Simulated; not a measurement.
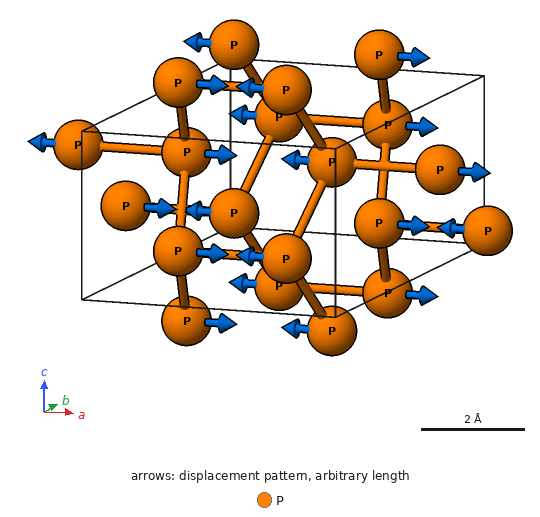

Normal modes of a crystal of P (a generated structure), space group Cmcm (No. 63), at the zone centre. The optical levels lie at 118, 137, 237, 308, 325, 362, 379, 396, 397 cm⁻¹. One mode is drawn. The blue arrows give the relative displacements of the atoms. The picture is a ball-and-stick view of the conventional cell (2 times the calculation's cell), seen slightly off an axis. Lengths and directions refer to the drawn axes.

Method: DFT PBE, scalar-relativistic, plane waves, PAW. (plane-wave cutoff 420 eV; k-point mesh 10 × 10 × 14; occupations fermi dirac; smearing width 0.15 eV; no spin polarisation)

The frequencies depend somewhat on the k-mesh and the smearing.

### Which of these frequencies is the drawn mode's?

The level at 362 cm⁻¹. This is the B₂u mode, optical level 6 of 9, counted from below, infrared-active by symmetry. All motion is along a; atoms of one kind move against one another, with no net shift of their sublattice; of the bonds it mainly stretches P–P, some lengthening while others shorten. In this calculation the crystal has no gap, so free carriers would screen its infrared response.

The PBE phonon run behind this took 8.4 min on one thread of Intel Xeon 6975P-C (Granite Rapids), with a peak memory of 1.4 GiB. Launch command: `dft run input.yaml --threads 1 --pin off --max-ram 2560MiB --backend cpu --events-out ev --progress --plain --runs-dir out`. The host was shared with other jobs. The program was a development build.
